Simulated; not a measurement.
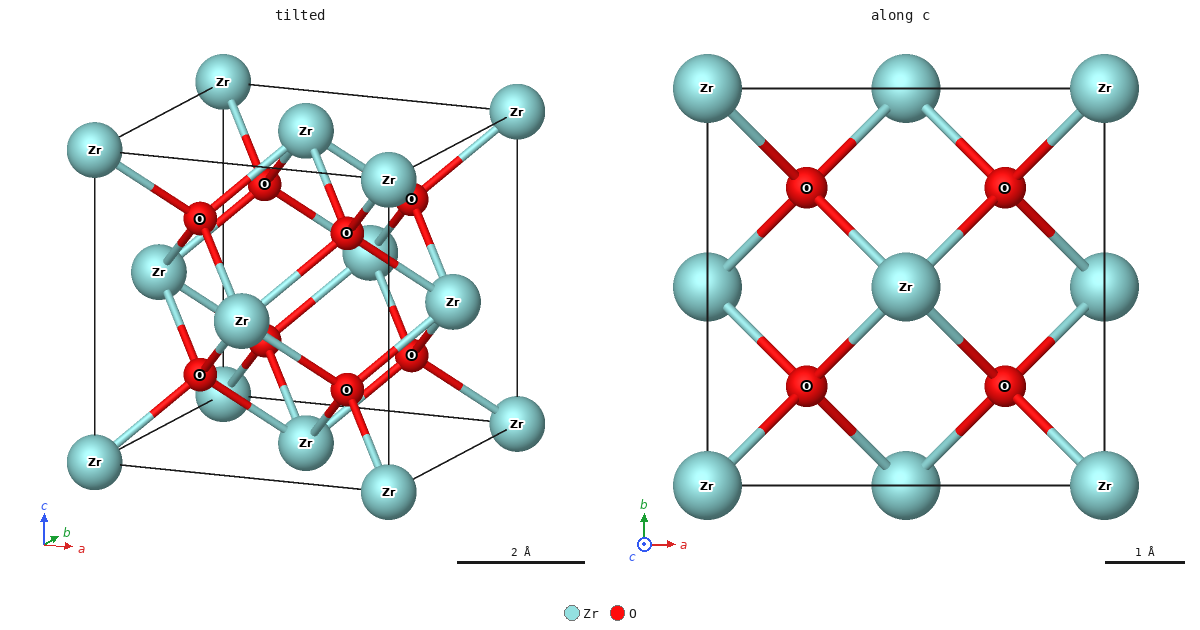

Ball-and-stick drawing of the structure, looking slightly off an axis and along the c axis. The parallelepiped is the conventional unit cell.

Pairs joined by sticks: O–Zr up to 2.77 Å (cut-off distances).

Question: What ratio of elements does the structure have?

Answer: ZrO$_{2}$. The cell holds 4 Zr, 8 O, counting shared atoms by their share.

Question: What lattice type does the structure have?

Answer: Face-centred cubic.

Question: Name the space group.

Answer: Fm-3m (No. 225), with Zr on 4a and O on 8c.

Question: Identify the structure type.

Answer: Fluorite (CaF₂ type).

Question: What is O bonded to?

Answer: Each O has four Zr in a tetrahedral arrangement at about 2.2 Å.

Question: What kind of network do the bonds form?

Answer: The bonds build a three-dimensional framework.

The initial geometry was a structure type known for this compound. Earlier steps of the study may have refined or changed the cell and positions. The program was used for an electronic-structure calculation on it.

At this level of theory the cell isn't at rest (compressed, at 7 GPa), so its distances can differ from those at equilibrium, the more so the softer the solid.

Time and hardware: the PBE single point behind this (3 atoms in its input) took 1.5 s (wall time) on 4 threads of Intel Xeon Platinum 8259CL (Skylake/Cascade Lake), with a peak memory of 0.4 GiB. The command was `dft run input.yaml --threads 4 --pin off --max-ram 9216MiB --backend cpu --events-out ev --progress --plain --runs-dir out`. The host was shared with other jobs. The program was a development build.
